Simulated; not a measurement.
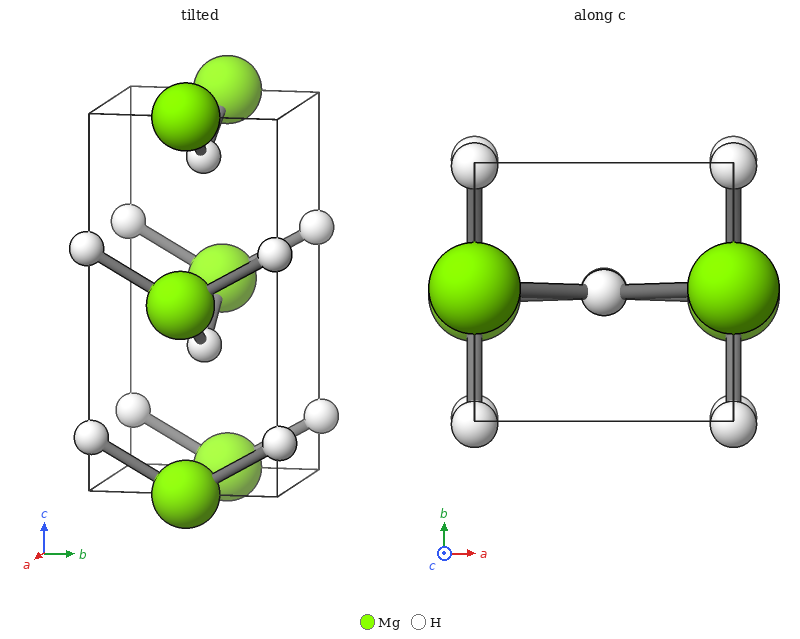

Crystal structure, ball-and-stick style, seen slightly off an axis and along the c axis. The lines enclose the conventional unit cell; boundary atoms appear with their images. Cell: a = 3.26 Å, b = 3.26 Å, c = 6.44 Å, α = 90.00°, β = 90.00°, γ = 90.00°.

The initial geometry was a random cell made by a generator, so it need not be a real form of the compound. Earlier steps of the study, as a rule a relaxation of our own, may have changed the cell and positions, so they can lie some per cent off the listed ones. The program was used for an electronic-structure calculation on it.

State composition, symmetry and coordination.

Answer. Chemical formula MgH₂. It belongs to space group Pmc2_1 (No. 26) and has a primitive orthorhombic lattice. It has 6 atoms to the cell (2 Mg, 4 H). The neighbours of Mg are four H in a distorted tetrahedral arrangement at about 1.9 Å. H is coordinated by two Mg in a bent arrangement at about 1.9 Å. The contacts within bonding distance build MgH2 layers parallel to (001).

Electronic-structure method: unnamed code, DFT PBE, scalar-relativistic, plane waves, PAW. Parameters: E_cut = 420 eV, an 8×8×4 k-point grid, Gaussian smearing of 0.02 eV, no spin polarisation.

Is the electronic structure metallic or gapped?

Answer. A semiconductor at this level, with a gap of 1.91 eV, indirect.

What charge does Bader's analysis assign to each element?

Answer. Mg +1.61 e; H -0.80 e.

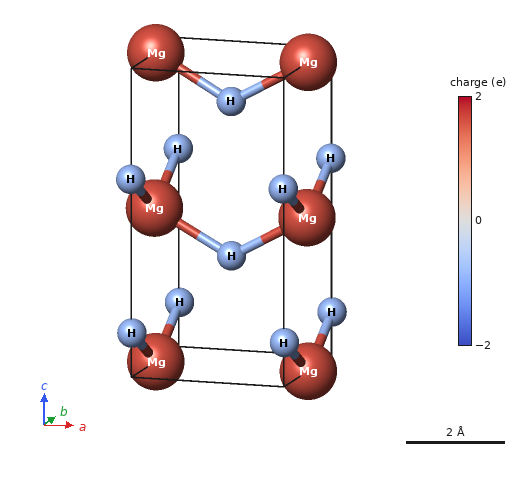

The atoms coloured by those charges. The run's cell of 6 atoms is drawn.

Is this an equilibrium geometry for the method given?

Answer. Yes. The largest force is 0.01 eV/Å. The pressure is 0.0 GPa, close to zero.

Cost: the PBE single point behind this (6 atoms in its input) took 53 s on one thread of Intel Xeon Platinum 8581C (Emerald Rapids), with a peak memory of 0.5 GiB. Command: `dft run input.yaml --threads 1 --pin off --max-ram 2560MiB --backend cpu --events-out ev --progress --plain --runs-dir out`. The host was shared, so the time is rough. The program was a development build.
